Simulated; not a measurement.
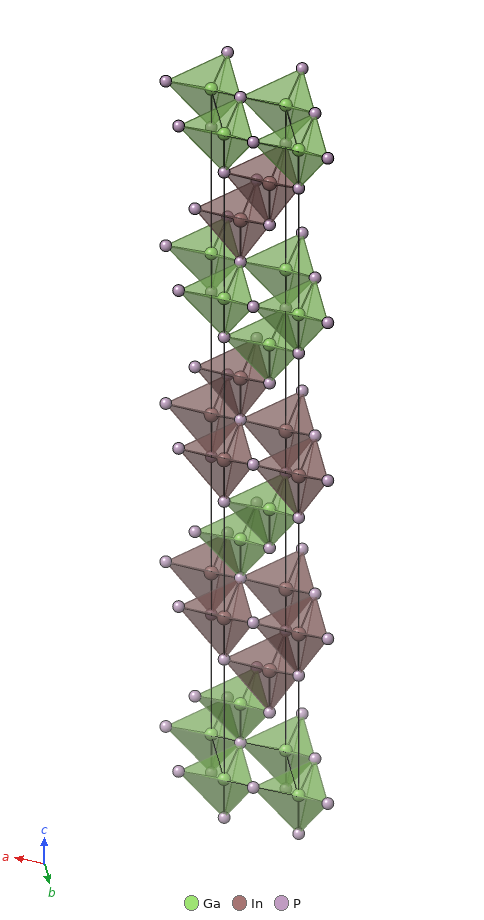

The image is a polyhedral drawing of a crystal, viewed from a general direction. The edges of the conventional unit cell are marked. Some neighbours outside the box are added.

InGaP2, space group R3m (No. 160), a = 4.01 Å, b = 4.01 Å, c = 39.52 Å, α = 90.00°, β = 90.00°, γ = 120.00°.

Computational set-up: DFT, PBE, plane waves, PAW, E_cut = 420 eV, k-points about 0.23 Å⁻¹ apart, Fermi-Dirac smearing of 0.02 eV, no spin polarisation.

### Is the electronic structure metallic or gapped?

A semiconductor at this level, with a gap of 0.76 eV, direct.

### Would the cell expand or shrink if it could?

The computed pressure is 2.0 GPa (compressed: it would expand).

The structure was taken from a structure type filled with these elements by a generator (whether the compound takes this form wasn't checked). Earlier steps of the study, as a rule a relaxation of our own, may have changed the cell and positions, so they can lie some per cent off the listed ones. It was run through an electronic-structure code as a DFT input.

Timing: the PBE band structure behind this (8 atoms in its input) took 25 s of wall time on 4 threads of Arm Neoverse V1, with a peak memory of 0.85 GiB. The host was shared, so the time is rough. The program was a development build.
